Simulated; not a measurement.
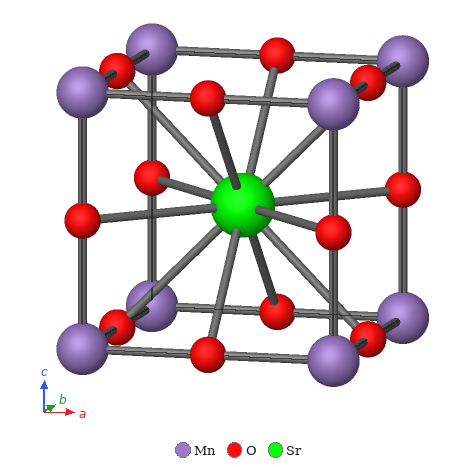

This ball-and-stick model is shown slightly off an axis. The wireframe shows the conventional unit cell. Cell: a = 3.80 Å, b = 3.80 Å, c = 3.80 Å, α = 90.00°, β = 90.00°, γ = 90.00°.

It goes back to a generated cell, made by putting these elements into a known structure type (the compound may or may not exist in this form). The final geometry of a relaxation with DFT, PAW plane waves, r2SCAN+U is shown.

Question: Explain the picture.

Answer: Composition: SrMnO3. Space group Pm-3m (No. 221), lattice primitive cubic. The structure is of the kind named cubic perovskite. Cell content: 1 Sr, 1 Mn, 3 O, that is 1 formula unit. About every Mn there are six O in an octahedral arrangement at about 1.9 Å. About every O there are four Sr and two Mn in a distorted octahedral arrangement (about 2.7 Å to Sr, 1.9 Å to Mn). The Sr atoms are each bonded to twelve O in a cuboctahedral arrangement at about 2.7 Å. The bonds build a three-dimensional framework.

Theory: DFT, PAW plane waves, r2SCAN+U. Numerical settings: a 500 eV plane-wave basis, k-points about 0.28 Å⁻¹ apart, Gaussian smearing of 0.087 eV, U_eff = 2.31 eV on Mn d, collinear spins.

Question: Which atoms carry magnetic moments in this run, and how do they order?

Answer: The state reached is antiferromagnetic. Sizes: Mn 2.6 μB; net moment 0.0 μB in the run's cell of 10 atoms.

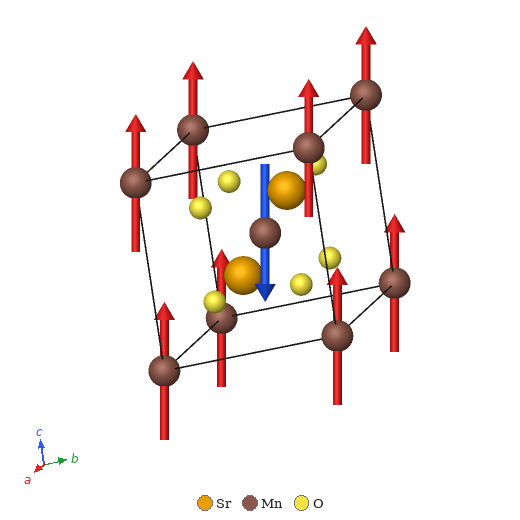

Site moments above 0.25 μB as arrows, small induced ones on non-metal atoms left out (red along the largest or up, blue against, purple across). The run's cell of 10 atoms is drawn, so axes and origin can differ from the first picture.

Question: Metal or not?

Answer: A semiconductor at this level, with a gap of 0.77 eV on the k-mesh.

Question: What does a Bader analysis give?

Answer: Sr +1.62 e; Mn +2.04 e; O -1.22 e.

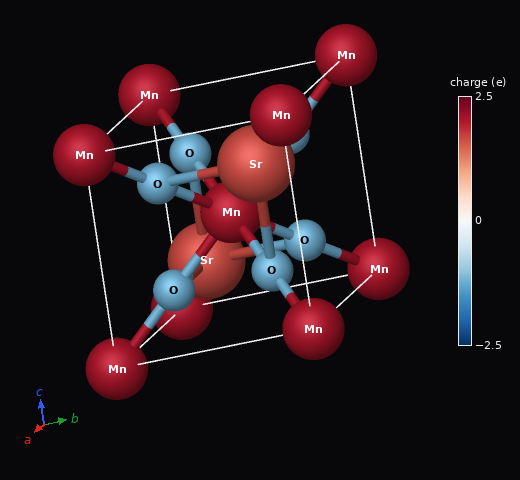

The atoms coloured by those charges. The run's cell of 10 atoms is drawn, so axes and origin can differ from the first picture.

Question: Does the calculation find this structure at rest?

Answer: Yes. All forces vanish to within 0.01 eV/Å. The pressure is 0.0 GPa, close to zero.

The run behind this (10 atoms in its input) took 2.5 min on 2 threads (processor not recorded). Command: `dft run input.yaml --threads 2 --pin off --max-ram 4096MiB --backend cpu --events-out ev --progress --plain --runs-dir out`. The program was a development build.
